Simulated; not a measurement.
# Band-structure calculation of Ba2HfTiO6 (part 2 of 2)

Ba2HfTiO6 (10 atoms in the cell); DFT, PBE0, plane waves, PAW, no spin polarisation; cutoff 420 eV, 4×2×4 k-mesh, fixed occupations. The structure was built on a prototype by a generator; it need not be a known phase. The geometry comes from this level: r2SCAN.

Geometry of the input (Å; fractional positions):
```
4.0993  0.0000  0.0000
0.0000  8.1116  0.0000
0.0000  0.0000  4.1577
Ba 0.5000  0.2419  0.4184
Ti 0.0000  0.0000  0.8932
O  0.5000  0.0000  0.9324
O  0.0000  0.2400  0.9384
O  0.0000  0.0000  0.4565
Ba 0.5000  0.7581  0.4184
Hf 0.0000  0.5000  0.9265
O  0.5000  0.5000  0.9286
O  0.0000  0.7600  0.9384
O  0.0000  0.5000  0.4294
```

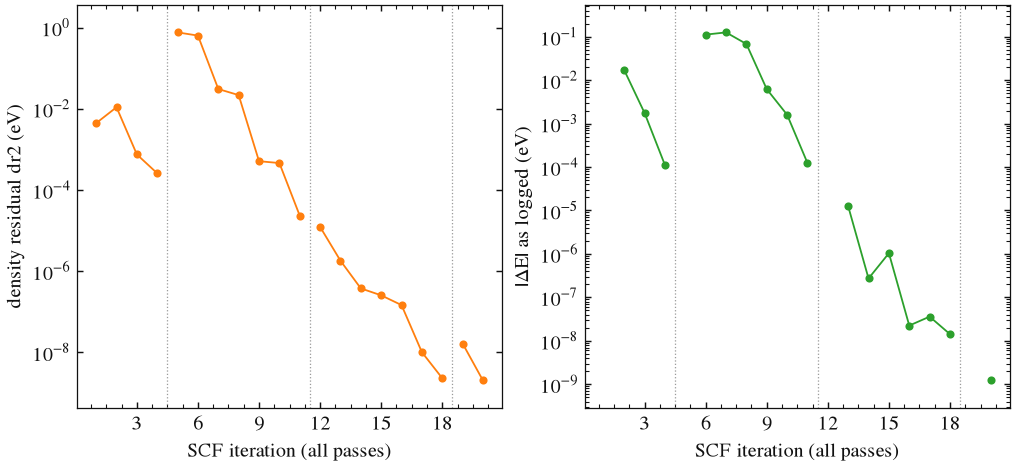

Fig. 1: Convergence of the self-consistent field: density residual dr2 and size of the energy change against the SCF iteration. The run starts with a semilocal functional; after that each stretch between dotted lines is one SCF of the hybrid functional between two exact rebuilds of the exchange operator by the outer loop. Early passes are stopped at a loose threshold. The passes take 4, 7, 7 and 2 iterations.

```
hybrid outer 3: dexx = +6.075e-9 eV, tail = 4.93e-9 eV, Δε = 1.71e-4 eV (about 3.79e-5 eV left of the loop's levels), ΔF = 3.35e-4 eV/Å (tail 3.98e-4)
the search or the solves at the SCF's close seem to have found levels that the self-consistency loop had missed (the run counts 1). By its estimate they hold under 1e-12 electrons; where the run keeps them, the occupations were computed again with them
NSCF: frozen V_eff on 9 k-points
hybrid SCF converged: 3 outer / 16 inner (+4 warm-up), last move |dexx| = 6.07e-9 eV, tail = 4.93e-9 eV
Stability not checked: this state was not tested for a lower state beside it, because the functional holds exact exchange (a hybrid, or Hartree-Fock), whose exchange loop this test does not read (fock_operator; see scf.lower_state_search)
Free energy (F): -33547.076404 eV
Frozen-core exchange: fock
Harris-Foulkes:  -33547.076404 eV  (|F-HF|=8.00e-10)
Internal energy: -33547.076404 eV  (E = F + TS)
E sigma→0 (E₀):  -33547.076404 eV
Fermi energy:    9.507442 eV
--- Per-component energies (eV) ---
  E_band       = -447.462332
  E_kinetic    = 2089.370182
  E_local      = -10562.234493  (includes V_loc(G=0)·N_el)
  E_nonlocal   = -862.817789
  E_hartree    = 4683.764358
  E_xc         = -912.484254
  E_vxc        = -952.741653  (∫ρ·V_xc dr)
  E_exx        = -349.089829  (= α·E_x^exact, valence–valence)
  E_paw        = -19285.186567  (= ΣΔE_a)
  E_vpaw       = 1171.596646  (= ΣTr[D̂ρ^β])
  E_aug_tail   = 0.014750  (compensation charges beyond the density's cutoff)
  E_ewald      = -8348.900314
  E_core_change = 0.487552  (= ΣΔE_core)
  E_smearing   = -0.000000  (= −TS)
  E_closure    = -0.000000  (closes the sum)
  Σ components = -33547.076404   (vs F -33547.076404, Δ=7.28e-12)
--- Forces (eV/Å), atoms counted from 1 ---
  atom   1  Ba     0.00000000    -0.01662202    -0.01741315
  atom   2  Ti     0.00000000     0.00000000    -0.28603009
  atom   3  O      0.00000000     0.00000000    -0.00488435
  atom   4  O      0.00000000    -0.21283421     0.00099040
  atom   5  O      0.00000000     0.00000000     0.33226349
  atom   6  Ba     0.00000000     0.01662202    -0.01741315
  atom   7  Hf     0.00000000     0.00000000    -0.01432870
  atom   8  O      0.00000000     0.00000000     0.00893058
  atom   9  O      0.00000000     0.21283421     0.00099040
  atom  10  O      0.00000000     0.00000000    -0.00310885
  max |Σ_I F_I| component: 3.41e-6 eV/Å
--- Stress (GPa, compression-positive) ---
       -0.969443       0.000000       0.000000
        0.000000      -1.231125       0.000000
        0.000000       0.000000      -1.130812
  P = ⅓ Tr σ = -1.1105 GPa (-11.105 kbar)
--- Band table (eV; the first three rows and the last of 18) ---
  k-point 0: bands = ["-53.2002", "-51.2500", "-25.9347", "-25.8454", "-25.7860", "-20.7255", "-20.6541", "-20.6329", "-16.9063", "-16.7861", "-9.0951", "-8.9547", "-8.4524", "-8.3657", "-8.0773", "-7.7819", "-3.0549", "-3.0540", "-3.0206", "-3.0129", "-3.0128", "-3.0119", "-3.0113", "-1.0563", "-1.0489", "-1.0021", "-0.8940", "-0.8827", "-0.7517", "5.0463", "6.6841", "6.7184", "7.0416", "7.2773", "7.3137", "7.3862", "7.4846", "7.5619", "7.6208", "8.0063", "8.2677", "8.2937", "8.5818", "8.6989", "9.0863", "9.1409", "9.2068", "14.2201", "14.2598", "14.5888", "15.5985", "15.8919", "16.4591"]
  k-point 1: bands = ["-53.1998", "-51.2498", "-25.9503", "-25.8443", "-25.7850", "-20.7234", "-20.7196", "-20.6503", "-16.8572", "-16.7636", "-8.9931", "-8.8438", "-8.3705", "-8.1380", "-8.0496", "-7.8582", "-3.0520", "-3.0197", "-3.0179", "-3.0143", "-3.0141", "-3.0076", "-3.0050", "-0.9981", "-0.9886", "-0.9791", "-0.9303", "-0.8483", "-0.7976", "4.9840", "5.8261", "6.0780", "6.3716", "6.6417", "7.1090", "7.1155", "7.1169", "7.7057", "7.7120", "7.9227", "8.0365", "8.0569", "8.2681", "8.3573", "8.7792", "9.0359", "9.0371", "14.3493", "14.8973", "15.2601", "16.1883", "16.8610", "17.2142"]
  k-point 2: bands = ["-53.1995", "-51.2496", "-25.9663", "-25.8431", "-25.7841", "-20.8115", "-20.7137", "-20.6468", "-16.8077", "-16.7409", "-9.0917", "-8.6353", "-8.2986", "-8.1299", "-7.9356", "-7.6345", "-3.0503", "-3.0236", "-3.0168", "-3.0153", "-3.0090", "-3.0029", "-2.9458", "-1.1456", "-1.0676", "-0.9265", "-0.8752", "-0.7084", "-0.6815", "4.7753", "5.1427", "5.2025", "5.3614", "6.6159", "6.7525", "6.7657", "6.8926", "7.4494", "7.4535", "7.4791", "7.6132", "8.1257", "8.4278", "8.5263", "8.9048", "8.9212", "9.2522", "14.4432", "15.5536", "15.7829", "16.2167", "17.3480", "18.2932"]
  k-point 17: bands = ["-53.1984", "-51.2491", "-25.9633", "-25.8398", "-25.8200", "-20.8524", "-20.7976", "-20.7049", "-16.7288", "-16.7076", "-8.3337", "-8.2893", "-8.2065", "-7.8962", "-7.6605", "-7.6500", "-3.0163", "-3.0136", "-3.0111", "-3.0104", "-3.0013", "-2.9359", "-2.9218", "-1.4272", "-1.3990", "-1.3814", "-1.3669", "-1.2747", "-1.1694", "4.6137", "5.0835", "5.1205", "5.7268", "5.9595", "6.2301", "6.2783", "6.3549", "6.7338", "6.7823", "6.9056", "6.9557", "8.7761", "8.8070", "8.8186", "9.0602", "9.2273", "9.3268", "15.8311", "15.9106", "15.9858", "18.0336", "18.4006", "18.4804"]
```

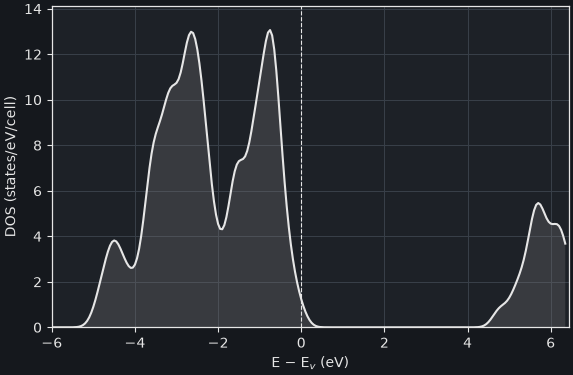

Fig. 2: Density of states (the curve is built from the levels of the k mesh with Gaussians 0.4 eV wide, which also blur the band edges), with energies from the valence-band top. There is a gap of 4.71 eV on the k-point mesh. Small ripples come from the finite k-point mesh.

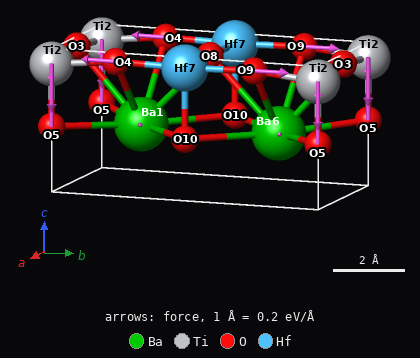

Fig. 3: Forces on the atoms as pink arrows (ball-and-stick view of the cell of the calculation, seen slightly off an axis; atoms are numbered from 1 in the order of the input); the smallest are left out. The largest act on O5 (0.33 eV/Å); Ti2 (0.29 eV/Å); O4, O9 (0.21 eV/Å). The geometry is not a stationary point of this energy.

Summary

| quantity | value |
| --- | --- |
| outcome | converged |
| space group (tolerance 0.01 Å) | Pmm2 (25) |
| electrons treated | 94 |
| free energy | −33547.0764 eV |
| Fermi energy | 9.507 eV |
| gap on the k-point mesh | 4.71 eV |
| pressure | −1.11 GPa |
| largest force (length of the vector) | 0.332 eV/Å |
| hardware | 1 × NVIDIA H100 80GB HBM3, 2 threads of AMD EPYC (Zen 3), 1656 GiB of memory available, shared host |
| wall time | 60 s (CPU time 84 s) |
| peak memory | 2.9 GiB |

Notes

The program warns: the exchange loop's threshold is looser than advised for the stress; the SCF threshold is looser than advised for the printed stress. Spin–orbit coupling is left out, which matters for Hf.
